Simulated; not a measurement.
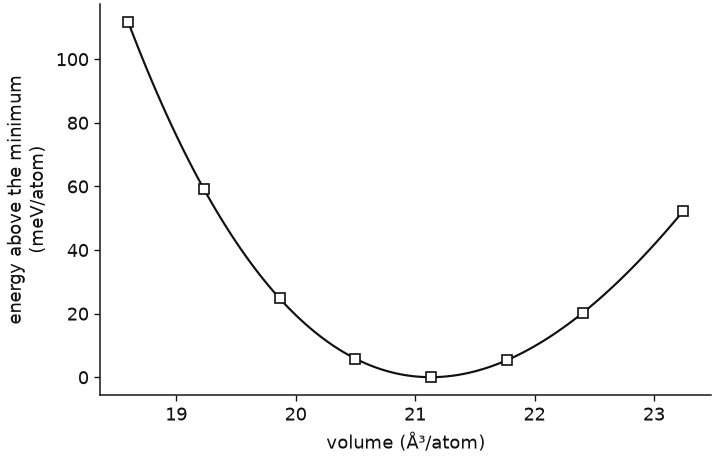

The plot gives the computed energy above the minimum against volume.

Calculation: third-order Birch-Murnaghan fit to density functional energies at scaled volumes of the given relaxed cell, shape and atoms relaxed at each volume (as far as symmetry leaves them free); energies count from the fitted minimum; plane waves with PAW datasets, Γ-centred k mesh. Level: PBE, no spin polarisation.

For which of these solids was it computed?
A. YS, Fm-3m (No. 225)
B. Zn₃Se₂S, P3m1 (No. 156)
C. DyBi, Fm-3m (No. 225)
D. Al₃GaN₄, P3m1 (No. 156)

Answer. A, YS: energy above the minimum from 0.0 meV/atom to 111.6 meV/atom, V0 21.13 Å³/atom, B0 93.8 GPa. The others give: DyBi, energy above the minimum from 0.0 meV/atom to 96.3 meV/atom, V0 31.56 Å³/atom, B0 54.5 GPa; Al₃GaN₄, energy above the minimum from 0.0 meV/atom to 114.2 meV/atom, V0 10.92 Å³/atom, B0 188 GPa; Zn₃Se₂S, energy above the minimum from 0.0 meV/atom to 76.6 meV/atom, V0 22.39 Å³/atom, B0 60.2 GPa.

For DyBi, limits of the calculation: mixed paw set; run without spin, though Dy often carries a moment.

For YS, limits of the calculation: no spin polarisation, a magnetic state may lie lower.

Wall times, where recorded: PBE single point (14 runs, 2 atoms), 4 to 19 s each on one thread; PBE cell relaxation (4 runs, 2 to 8 atoms), 9.6 to 36 s each on 1 to 4 threads; PBE fixed-volume relaxation (14 runs, 6 to 8 atoms), 12 to 40 s each on 4 threads. They ran on Arm Neoverse V2 or Intel Xeon at 2.7 GHz. This isn't a like-for-like benchmark. The hosts were shared, and the program was a development build.
